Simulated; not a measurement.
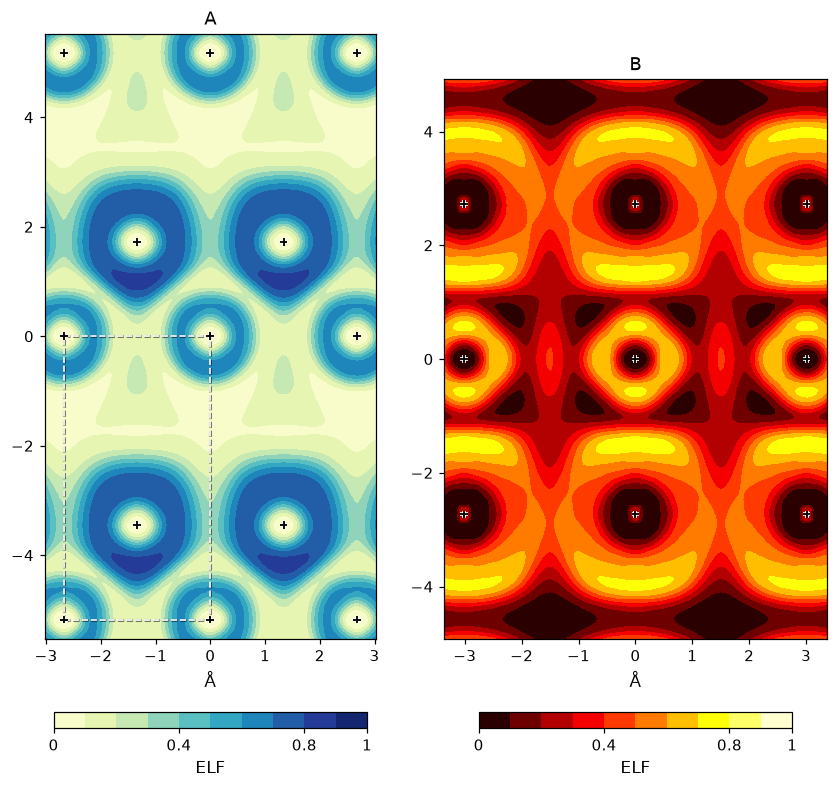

The electron localisation function of 2 systems, each on a plane through atoms (crosses mark nuclei in the plane).

Level of theory: Kohn-Sham DFT of a periodic cell, revPBE with D3(BJ), built-in PAW.

System 1: TiTe2, the (100) plane of the conventional cell. Space group P4/mmm; a generated structure, not necessarily the stable one.

System 2: TiC, the (110) plane of the conventional cell. Space group P-6m2; a generated structure, not necessarily the stable one.

```
CELL_PARAMETERS angstrom
2.98898 0.00000 0.00000
-1.49449 2.58854 0.00000
0.00000 0.00000 2.67528
ATOMIC_POSITIONS crystal
Ti 0.00000 0.00000 0.50000
C 0.33333 0.66667 0.00000
```

**Which map belongs to which system?**

Panel A is system 2, TiC: the plane holds Ti and C. Ti–C (2.18 Å): the ELF peaks at about 0.80 in the valence shell of C, 0.7 Å from its nucleus, and is about 0.30 at the midpoint. Panel B is system 1, TiTe2: the plane holds Ti and Te. Ti–Te (2.73 Å): the ELF peaks at about 0.75 between the atoms.

Time and hardware: of two timed runs behind this (revPBE+D3(BJ) cell relaxation; inputs of 2 to 3 atoms), the shorter needed 6.6 s of wall time and the longer 8.1 s, on 2 threads of AMD EPYC 9R45 (Zen 5) or Intel Xeon Platinum 8488C (Sapphire Rapids). The hosts were shared, and the program was a development build.
